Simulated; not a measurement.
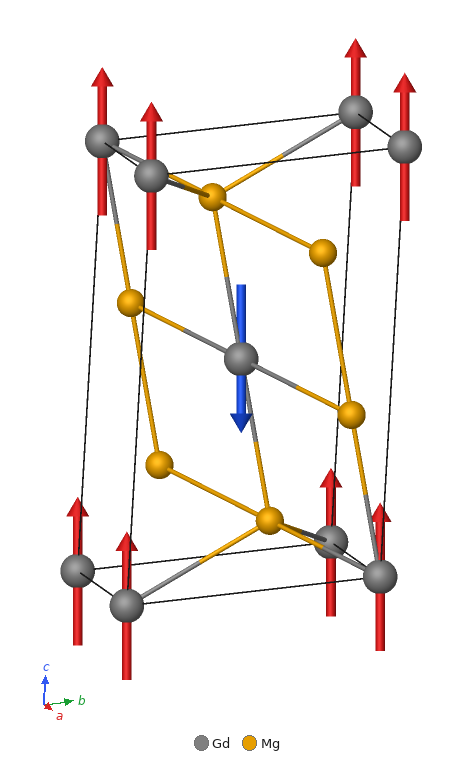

View slightly off an axis, drawn as a ball-and-stick model. The edges of the cell (the run's own, in a reduced setting) are marked. Arrows are the site magnetic moments above 0.25 μB; longer means larger, and red and blue are up and down (without spin-orbit coupling the axis itself is arbitrary).

This is the state reached for GdMg$_{3}$. Setup: DFT PBE, scalar-relativistic, plane waves, PAW; 420 eV cutoff, k-points about 0.18 Å⁻¹ apart, Gaussian smearing of 0.05 eV, collinear spins.

> What is the magnetic arrangement?

Antiferromagnetic (within this cell). Site moments: 1 Gd +7.1 μB and 1 Gd −7.1 μB. The net spin moment of the whole cell is 0.0 μB.

It goes back to a structure type known for this compound. The cell was then strained or its atoms displaced on purpose. It was relaxed at fixed volume with DFT PBE, scalar-relativistic, plane waves, PAW.

Cost: the PBE fixed-volume relaxation behind this (8 atoms in its input) needed 66 s on 2 threads of Arm Neoverse V2, with a peak memory of 1 GiB. The host was shared, so the time is rough. The program was a development build.
